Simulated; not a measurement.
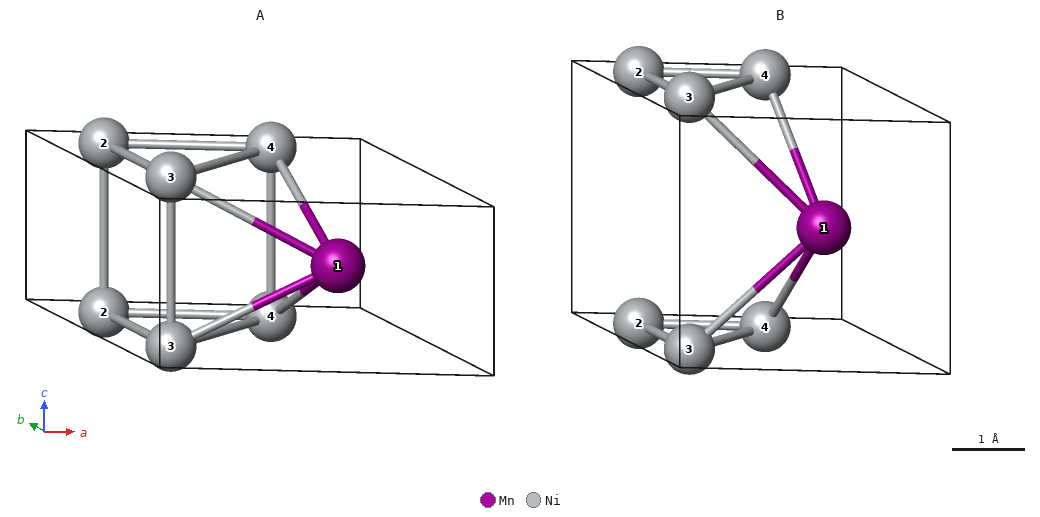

Two geometries of solid MnNi₃ (a generated structure, set up in P-6m2) (coarse preliminary run), drawn at one scale. One is the start of a relaxation, the other its converged end. A ball-and-stick model of the cell of the calculation, seen slightly off an axis.

All numbers below come from DFT PBE, scalar-relativistic, plane waves, PAW. Settings: plane-wave cutoff 420 eV; k-point mesh 6 × 6 × 6; occupations gaussian; smearing width 0.1 eV; collinear spin; cell and atoms relaxed; force threshold 0.04 eV/Å; at most 70 steps.

Question: Which geometry has the lower energy?

Answer: Structure A is the relaxed one. Over 13 accepted moves (15 points after the start) the energy falls by 2295 meV per atom. The largest force component goes from 13 to 0.00047 eV/Å. Pressure: 102.76 GPa at the start and 0.05 GPa at the end. At 2 points the geometry stayed and the basis and grid were re-selected for the new cell (energy shift of 90.3 meV per atom at most each time). The largest moves relative to the cell, 0.088 Å, are those of Ni2, Ni3 and Ni4. Ni2 goes along [−1 1 0]. Mn stays in place. The volume changes by +2.7 %, with a = b 3.803 → 4.703 Å (+23.7 %), c 3.610 → 2.424 Å (−32.9 %). Some distances before and after: Mn1–Mn1 3.610 → 2.424 Å, Ni2–Ni2 3.610 → 2.424 Å, Ni2–Ni3 1.779 → 2.351 Å, Ni2–Ni3 (another image) 2.024 → 2.351 Å. The space group (tolerance 0.01 Å) goes from P-6m2 (No. 187) to P6/mmm (No. 191).

The PBE cell relaxation behind this (4 atoms in its input) took 97 s (wall time) on 4 threads of Arm Neoverse V1, with a peak memory of 0.48 GiB. Command: `dft run input.yaml --threads 4 --pin off --max-ram 8192MiB --backend cpu --events-out ev --progress --plain --runs-dir out`. The host was shared, and the program was a development build.
